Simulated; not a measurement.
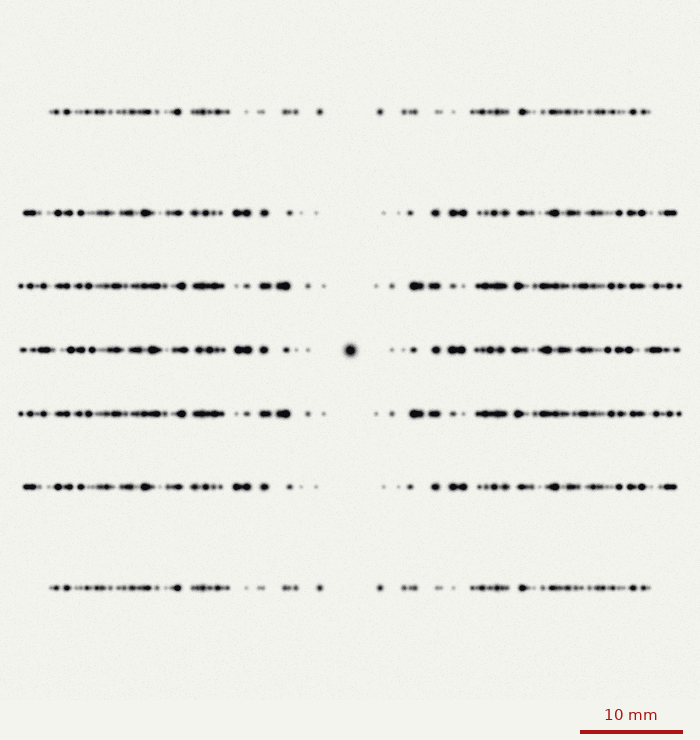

Simulated X-ray rotation photograph: Mo Kα radiation (λ = 0.7107 Å), cylindrical film of radius 30.0 mm unrolled, rotation axis vertical and normal to the beam, kinematic intensities without Lorentz or polarisation factors, the film spanning ±63° about the beam; spots down to d = 0.67 Å.

What lattice repeat along the rotation axis do the layer lines give?

Answer. The first layer line lies 6.3 mm from the equator, so tan ν = 0.210, sin ν = 0.205 and the period is λ/sin ν = 3.46 Å. Further lines follow at 13.5, 23.5 mm.

The crystal is ZrNbP, space group Pnma (No. 62), a = 6.70 Å, b = 3.46 Å, c = 8.07 Å. Structure: the end point of a relaxation (final pressure about 20 GPa) with DFT, PAW plane waves, pbe; the starting structure was generated, so it need not be a known form of this composition.

About which axis was it rotated?

Answer. About [010], whose length in the conventional cell is 3.461 Å.

Run time: the run behind this (12 atoms in its input) took 1.8 min of wall time on 2 threads of Intel Xeon 6975P-C (Granite Rapids), with a peak memory of 0.75 GiB. The host was shared, so the time is rough. The program was a development build.
